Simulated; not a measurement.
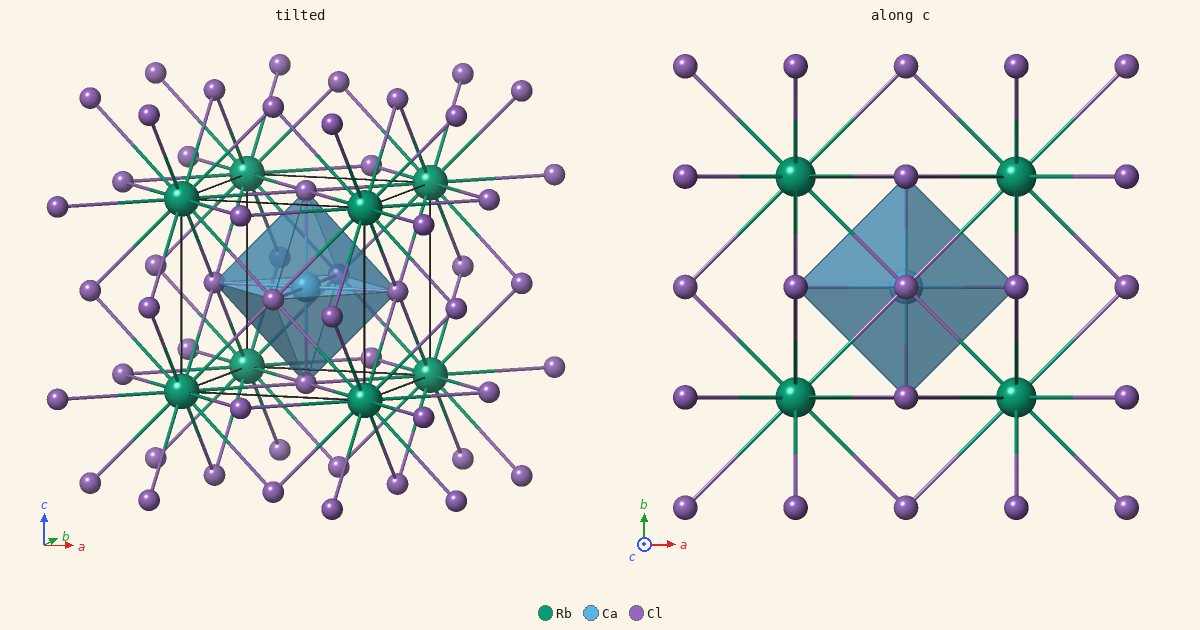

Figure: polyhedral view slightly off an axis and along the c axis. One conventional unit cell is framed, with atoms on its boundary repeated. A few atoms beyond the faces are included.

RbCaCl3, cubic perovskite, space group Pm-3m (No. 221), a = 5.636 Å, b = 5.636 Å, c = 5.636 Å, α = 90.00°, β = 90.00°, γ = 90.00°. The initial geometry was a structure type filled with these elements by a generator (whether the compound takes this form wasn't checked). The cell was then strained or its atoms displaced on purpose. It went into a calculation with the program.

This one geometry was computed with an electronic-structure code (DFT, plane waves, PAW) at three levels of theory: PBE, r2SCAN and HSE06. It was relaxed with r2SCAN and then strained.

How does the band gap change with the level of theory?

PBE: a gap of 4.64 eV, indirect; r2SCAN: a gap of 5.35 eV, indirect; HSE06: a gap of 5.92 eV, indirect.

Collect the results in a table.

| level | cutoff (eV) | k-mesh of the run's cell | gap (eV) | pressure (GPa) |
| --- | --- | --- | --- | --- |
| PBE | 420 | 4×4×4 | 4.64 | -2.2 |
| r2SCAN | 500 | 4×4×4 | 5.35 | -2.8 |
| HSE06 | 420 | 4×4×4 | 5.92 | -2.4 |

Gaps are taken on the k-mesh, the band path or extra points of each run.

Wall time of the runs with 5 atoms in the input: PBE single point, 2.6 s; r2SCAN single point, 9.1 s; HSE06 single point, 1.9 min. They ran on 2 threads (processor not recorded). The times give a sense of scale, and aren't a controlled comparison. The program was a development build.
